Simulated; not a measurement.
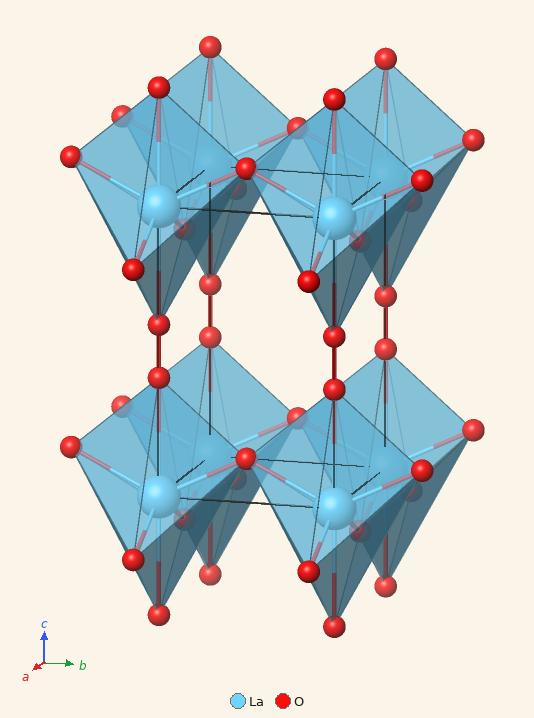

Crystal structure, polyhedral style, seen slightly off an axis. The parallelepiped is the conventional unit cell. Some neighbours outside the box are added. Cell: a = 4.08 Å, b = 4.08 Å, c = 6.65 Å, α = 90.00°, β = 90.00°, γ = 90.00°.

The structure was taken from a random cell made by a generator, so it need not be a real form of the compound. Earlier steps of the study may have refined or changed the cell and positions. The program was used for an electronic-structure calculation on it.

In words:

This is LaO4. It is primitive tetragonal, space group P-4m2 (No. 115). Atoms per cell: 5 (1 La, 4 O). The neighbours of La are six O at about 2.3 to 2.7 Å. O takes two kinds of site: 2e with one La and one O in a nearly linear arrangement (about 2.7 Å to La, 1.2 Å to O); 2g with two La in a bent arrangement at about 2.3 Å. The bonds build a three-dimensional framework.

Method: DFT PBE, scalar-relativistic, plane waves, PAW; a 420 eV plane-wave basis, k-grid 10×10×6, Gaussian smearing of 0.1 eV, no spin polarisation.

What does the calculation say: metal or gapped?

No gap: in this calculation bands cross the Fermi level.

Predict the Bader charges.

La +2.07 e; O -0.98 to -0.05 e.

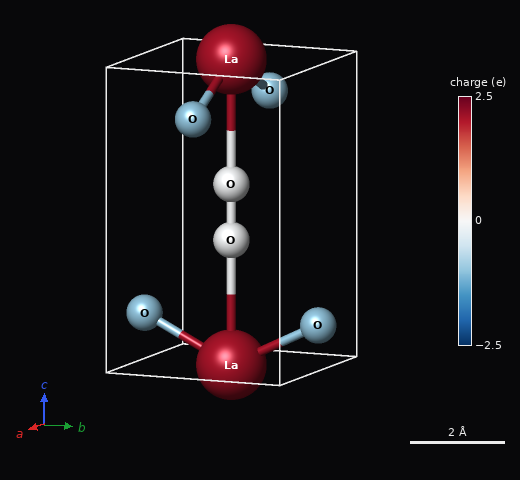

The atoms coloured by those charges. The run's cell of 5 atoms is drawn, so axes and origin can differ from the first picture.

Does this geometry sit at a stationary point of the energy?

Yes. The largest force is 0.01 eV/Å. The pressure is 0.0 GPa, close to zero.

The PBE single point behind this (5 atoms in its input) took 2.1 min (wall time) on one thread of AMD EPYC 7R43 (Zen 3), with a peak memory of 0.62 GiB. Launch command: `dft run input.yaml --threads 1 --pin off --max-ram 2560MiB --backend cpu --events-out ev --progress --plain --runs-dir out`. The host was shared, so the time is rough. The program was a development build.
